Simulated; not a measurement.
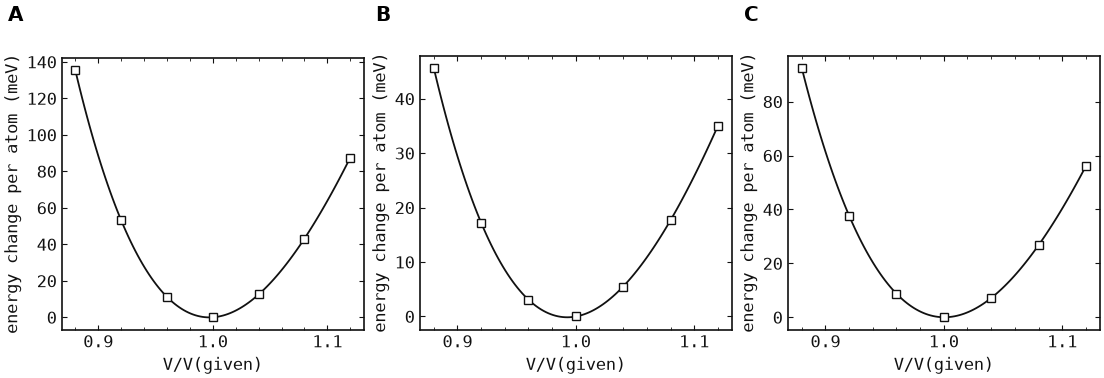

Each panel shows the energy change per atom against V/V(given) for one of these solids: Cu, Fm-3m (No. 225), 12.3 Å³/atom; Ga, Fm-3m (No. 225), 19.5 Å³/atom; Pd, Fm-3m (No. 225), 15.7 Å³/atom.

Computed with an electronic-structure code: plane-wave DFT, scalar-relativistic PAW made under PBE with cores redone for the functional, no dispersion; the given relaxed cell is scaled uniformly, energy at zero smearing counts from the unscaled cell, pressure at the given Fermi-Dirac smearing is positive in compression. Level: revPBE, no spin polarisation.

Match the panels to the solids.

A is Pd (energy change per atom from 0 meV to 135 meV, V0 15.64 Å³/atom, B0 153 GPa); B is Ga (energy change per atom from 0.00 meV to 45.64 meV, V0 19.36 Å³/atom, B0 45.6 GPa); C is Cu (energy change per atom from 0.00 meV to 92.46 meV, V0 12.26 Å³/atom, B0 129 GPa).

Timing: 21 timed runs behind this (revPBE equation of state) needed 0.94 to 1.9 s of wall time each (median 1.7 s), on 2 to 4 threads (processor not recorded). The program was a development build.
